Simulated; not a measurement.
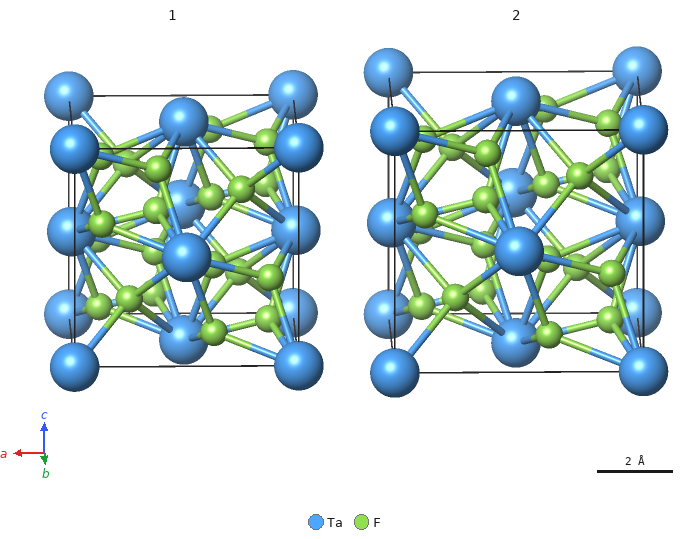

Two geometries of crystalline TaF₅ (a generated structure, set up in F-43m) (coarse preliminary run), drawn at one scale. One is the start of a relaxation, the other its converged end. The picture is a ball-and-stick view of the conventional cell (4 times the calculation's cell), seen from a free direction. Lengths and directions refer to the drawn axes.

Level of theory: DFT PBE, scalar-relativistic, plane waves, PAW. Set-up: plane-wave cutoff 420 eV; k-point mesh 4 × 4 × 4; occupations gaussian; smearing width 0.1 eV; no spin polarisation; cell and atoms relaxed; force threshold 0.04 eV/Å; at most 70 steps.

### Which one is relaxed?

Structure 1 is the relaxed one. After 4 accepted moves (6 points after the start) the energy has fallen by 373 meV per atom. The largest force component goes from 0.21 to 0.0036 eV/Å. The pressure goes from −27.03 to 0.06 GPa. At 2 points the geometry stayed and the basis and grid were re-selected for the new cell (energy shift of 4.0 meV per atom at most each time). The largest moves relative to the cell, 0.010 Å, are those of F atoms. Ta stays in place. The drawn cell changes as follows: a = b = c 6.646 → 5.995 Å (−9.8 %); the volume changes by −26.6 %. Among the contacts that change: F–Ta 2.878 → 2.596 Å, F–Ta 2.757 → 2.485 Å. The space group stays F-43m (No. 216).

Run time: the PBE cell relaxation behind this (6 atoms in its input) took 22 s of wall time on one thread of Intel Xeon at 2.5 GHz (Skylake/Cascade Lake), with a peak memory of 0.36 GiB. The command was `dft run input.yaml --threads 1 --pin off --max-ram 2560MiB --backend cpu --events-out ev --progress --plain --runs-dir out`. The host was shared, and the program was a development build.
